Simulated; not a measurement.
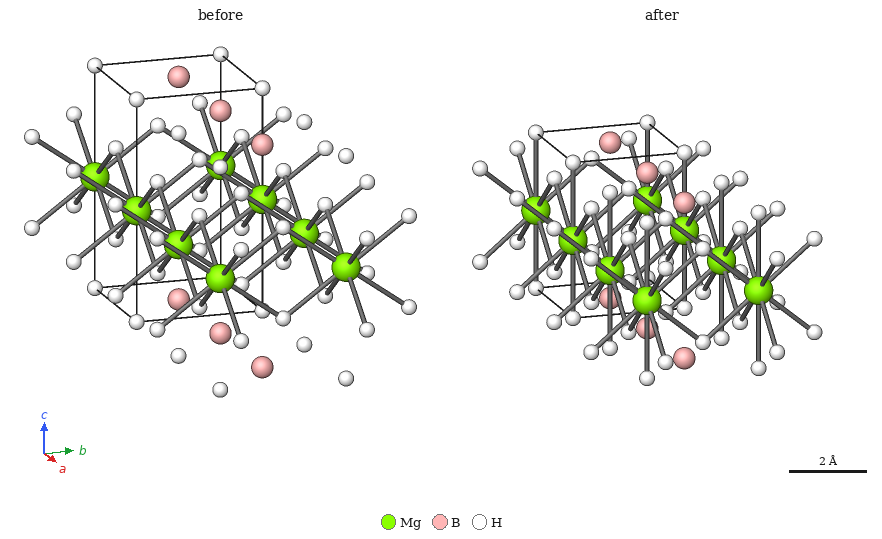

The structure of solid MgBH$_{5}$ (built on the SiSnPd5-123 type type) before (left) and after (right) a relaxation, at one scale.

The picture is a ball-and-stick view of the cell of the calculation, repeated 3 × 1 × 1 with one cell outlined, seen slightly off an axis.

The calculation used DFT, PBEsol, plane waves, PAW. (plane-wave cutoff 420 eV; k-point mesh 6 × 6 × 4; occupations fermi dirac; smearing width 0.03 eV; no spin polarisation; cell and atoms relaxed; force threshold 0.01 eV/Å; at most 120 steps)

Q: Summarise the run.

A: The energy falls by 457 meV per atom in 13 accepted moves (17 points after the start). Largest force component: 0.11 eV/Å at the start, 0.00057 eV/Å at the end. The pressure goes from −13.01 to −0.03 GPa. The line search rejected the trial steps at points 10, 11 of the run, counted from 0. At 2 points the geometry stayed and the basis and grid were re-selected for the new cell (energy shift of 1.3 meV per atom at most each time). The largest moves relative to the cell, 0.41 Å, are those of H atoms. Mg and B stay in place. The volume changes by −45.0 %, with a = b 3.487 → 3.092 Å (−11.3 %), c 6.075 → 4.247 Å (−30.1 %). Some distances before and after: H–Mg 3.038 → 2.124 Å, H–Mg 2.142 → 2.005 Å. New near contacts form, among them: H–Mg (3.04 → 2.12 Å). Bond angles that change, for instance: Mg–H–Mg 109.0° → 100.9°. The space group stays P4/mmm (No. 123). The run took 11 s on 4 threads of Arm Neoverse V1 (shared host), peak memory 0.35 GiB.
